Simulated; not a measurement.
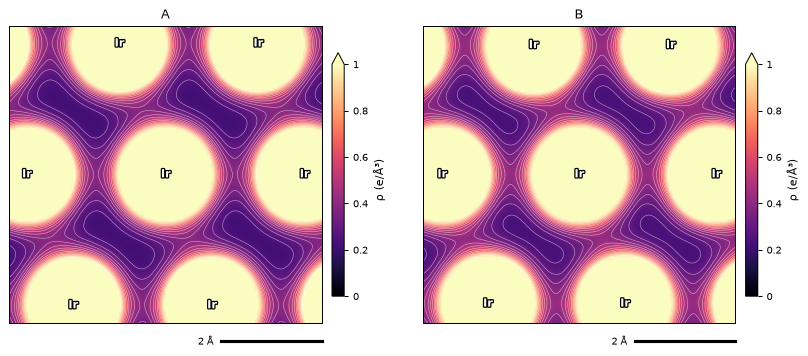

Ir. The valence electron density of two cells that differ in size, on the (001) plane of each (indices in the axes of the calculation cell), at one length scale and on one colour scale: A has 16.3 Å³ an atom and B 15.7.

These are results of DFT, PBE, plane waves (420 eV) with PAW, scalar-relativistic, not measurements.

The larger cell:

```yaml
crystal:
  lattice:
    - [-1.59620, 1.59620, 1.59620]
    - [1.59620, -1.59620, 1.59620]
    - [1.59620, 1.59620, -1.59620]
  atoms:
    - { symbol: Ir, position: [0.00000, 0.00000, 0.00000] }
```

The smaller cell: a = 2.730 Å, b = 2.730 Å, c = 2.730 Å, α = 109.47°, β = 109.47°, γ = 109.47°.

What does the compression do to the bonding and the properties?

From the larger cell to the smaller, the shortest Ir–Ir contact goes from 2.76 to 2.73 Å, and the density at its midpoint from 0.39 to 0.42 e/Å³; the pressure goes from −19 to −11 GPa.

Cost: of two timed runs behind this (PBE equation of state), the shorter took 3.9 s of wall time and the longer 4.1 s, on one thread of Intel Xeon Platinum 8259CL (Skylake/Cascade Lake). The hosts were shared with other jobs. The program was a development build.
